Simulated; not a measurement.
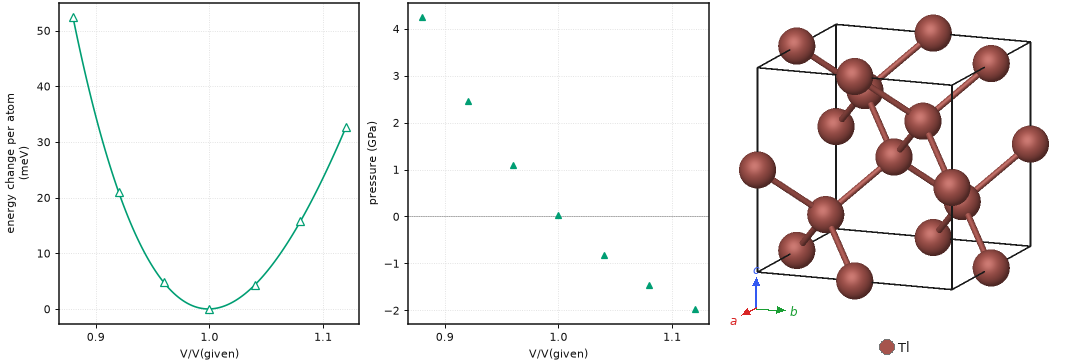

The figure shows the energy change per atom and pressure against V/V(given) for Tl, space group Fd-3m (No. 227). The conventional cell is drawn beside the plot.

Cell as given: a = 4.772 Å, b = 4.772 Å, c = 4.772 Å, α = 60.00°, β = 60.00°, γ = 60.00°; 2 atoms.

Calculation: plane-wave DFT, scalar-relativistic PAW made under PBE with cores redone for the functional, no dispersion; the given relaxed cell is scaled uniformly, energy at zero smearing counts from the unscaled cell, pressure at the given Fermi-Dirac smearing is positive in compression. Level: LDA, no spin polarisation.

- wave cutoff: 420 eV
- smearing width: 0.1 eV
- k mesh: 9×9×9

V(given) is 38.41 Å³/atom.

> How stiff is the solid, and where is its volume at rest?

A third-order Birch–Murnaghan fit gives V0 = 38.38 Å³/atom, B0 = 23.6 GPa and B′ = 5.2.

> How does the pressure vary with V/V(given)?

It falls from 4.24 GPa at V/V(given) 0.88 to −1.97 GPa at 1.12, and changes sign near 1.00.

Time and hardware: 7 timed runs behind this (inputs of 2 atoms) took 1.8 to 3.2 s of wall time each (median 2.2 s), on 2 threads (processor not recorded). The program was a development build.
